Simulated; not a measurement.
Consider Mo.

Input file:

```
crystal:
  lattice:
    - [2.6523339812, 0.0, 0.0]
    - [-1.3261669906, 2.296988607, 0.0]
    - [0.0, 0.0, 4.7041169458]
  atoms:
    - { symbol: Mo, position: [0.3333333333, 0.6666666667, 0.25] }
    - { symbol: Mo, position: [0.6666666667, 0.3333333333, 0.75] }
hamiltonian:
  xc: revpbe
  pseudopotentials:
    kind: paw
    paw:
      Mo: "pseudopotentials/Mo.paw"
basis:
  ecutwfc: 420
  fft_grid_basis: typed
kpoints:
  mp_grid: { grid: [15, 15, 7], shift: [0, 0, 0] }
magnetization:
  spin_polarized: false
scf:
  occupations: { method: fermi_dirac, width: 0.1 }
  lower_state_search: "off"
output:
  stress: true
  write_density: true
  write_potential: true
  elf: true
  volumetric_format: npy
```

Below, planes, directions and counts refer to the conventional cell (a = 2.65 Å, b = 2.65 Å, c = 4.70 Å, α = 90.00°, β = 90.00°, γ = 120.00°).

Space group P6₃/mmc; set up as Mo, hcp; a generated structure, not necessarily the stable one; changed on purpose from its base cell (volume × 0.88); computed pressure about 38 GPa in this cell; computed without spin polarisation.

Theory: DFT, revPBE, plane waves (420 eV) with PAW, scalar-relativistic.

What can the converged valence pseudo-density and electron localisation function tell about the bonding?

Answer. Mo–Mo (2.65 Å): the density is about 0.43 e/Å³ at the midpoint; the ELF is about 0.30 at the midpoint: no localised pair shows between them.

Does the calculation give a band gap?

Answer. It has no gap at the Fermi level at this level of theory.

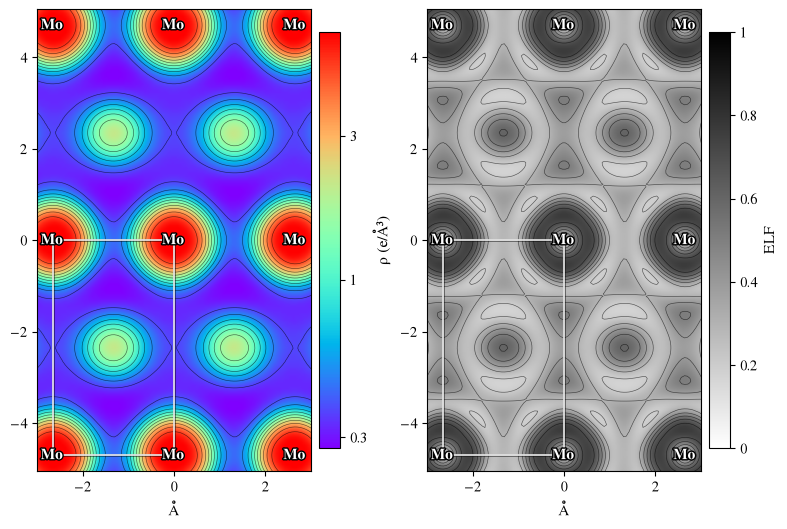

Computed valence pseudo-density and electron localisation function on the (100) plane of the conventional cell, in this order. Atoms just off the plane (Mo, 0.8 Å away) can leave unmarked features too.

The density is the valence pseudo-density of a PAW calculation; it isn't the true density close to the nuclei.

The revPBE equation of state behind this (2 atoms in its input) took 2.2 s of wall time on 2 threads (processor not recorded). The program was a development build.
